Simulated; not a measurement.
```
CELL_PARAMETERS angstrom
5.95118 0.00000 0.00000
0.00000 0.00000 -5.95118
0.00000 5.95118 0.00000
ATOMIC_POSITIONS crystal
Mo 0.50000 0.50000 0.00000
Mo 0.00000 0.50000 0.50000
Mo 0.00000 0.00000 0.00000
Mo 0.50000 0.00000 0.50000
S 0.25000 0.75000 0.25000
S 0.75000 0.75000 0.75000
S 0.75000 0.25000 0.25000
S 0.25000 0.25000 0.75000
```

Space group F-43m; started from the zinc blende prototype, which need not be the ambient phase; Hubbard U of 4.38 eV on Mo d only; spin-polarised.

All numbers below come from an electronic-structure code, DFT PBE+U, scalar-relativistic, plane waves, PAW.

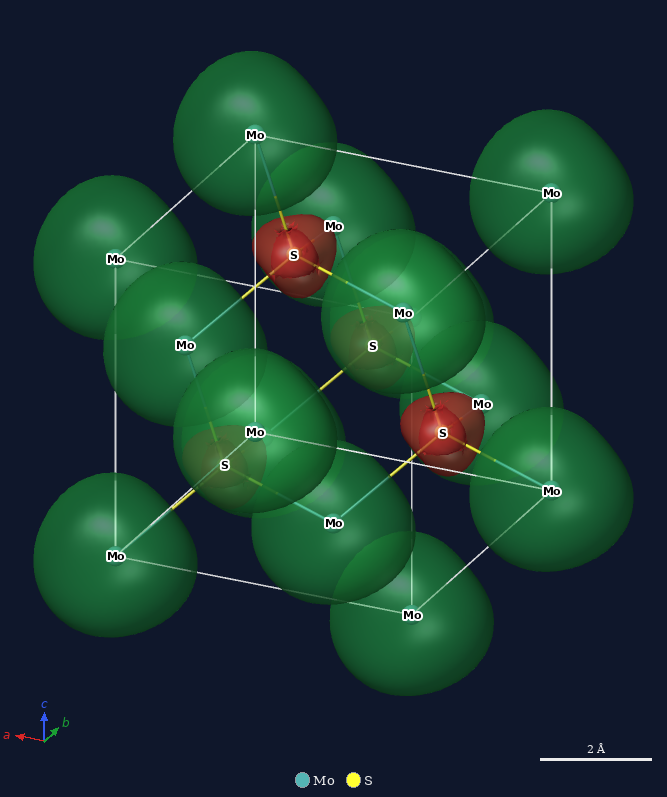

MoS. Isosurfaces of the magnetisation density (up minus down) at +0.06 (green) and −0.06 e/Å³ (red), seen at an oblique angle. Sticks mark near contacts.

**Where is the spin, and how is it ordered?**

The largest spin moments sit on Mo: +3.0 μB (×4) in one cell of 8 atoms, with smaller moments on other sites: S (up to −0.23 μB): parallel main moments, as they must be, since the calculation's own cell holds one magnetic site. The cell of the calculation (2 atoms) carries 4.0 μB of net spin moment.

Timing: a run of the PBE+U cell relaxation behind this (2 atoms in its input) took 34 s (wall time) on one thread of Arm Neoverse V1, with a peak memory of 0.46 GiB. Command: `dft run input.yaml --threads 1 --pin off --max-ram 2560MiB --backend cpu --events-out ev --progress --plain --runs-dir out`. The host was shared with other jobs. The program was a development build.
